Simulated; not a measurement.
System: Si, space group Fd-3m (No. 227) (one of a set of cubic test structures, which need not be the stable phase).

How it was computed, with a development build: equation of state of a cubic crystal from periodic Kohn-Sham density functional theory without spin, third-order Birch-Murnaghan fit to the free energies; pressure corrected for the finite basis. Level: HSE06.

structure type diamond; atoms in cell 2; space group number 227; lattice centring face-centred primitive; k mesh 4×4×4; occupation method Fermi–Dirac; occupation width 0.05 eV; wave cutoff 420 eV; datasets soft-1 PAW; density tolerance 1e-10 eV; bands 8; density cutoff ratio 4; search for lower states default; exchange singularity Wigner-Seitz.

What does the calculation give for the energy above the lowest point and pressure against volume? The volume takes the values 18.82, 19.44, 20.05, 20.66, 21.28 Å³/atom.

A third-order Birch–Murnaghan fit gives V0 = 20.24 Å³/atom, B0 = 98.6 GPa and B′ = 4.1. The energy above the lowest point is 34.2 meV/atom at volume 18.82 Å³/atom and 14.3 meV/atom at 21.28 Å³/atom; the lowest computed point is at volume 20.05 Å³/atom (0.0 meV/atom). The pressure falls from 8.3 GPa at volume 18.82 Å³/atom to −4.4 GPa at 21.28 Å³/atom, and changes sign near 20.25 Å³/atom.

| volume (Å³/atom) | energy above the lowest point (meV/atom) | pressure (GPa) |
| --- | --- | --- |
| 18.82 | 34.2 | 8.3 |
| 19.44 | 10.1 | 4.4 |
| 20.05 | 0.0 | 1.0 |
| 20.66 | 2.0 | −1.9 |
| 21.28 | 14.3 | −4.4 |

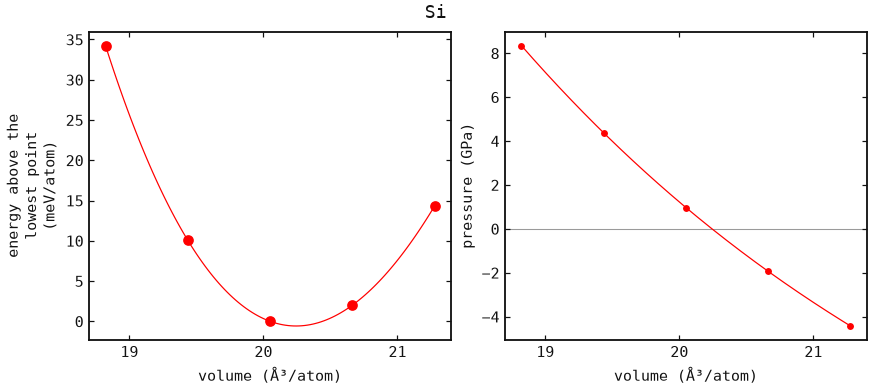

Caveats: modest k-mesh, values are not fully converged in k.
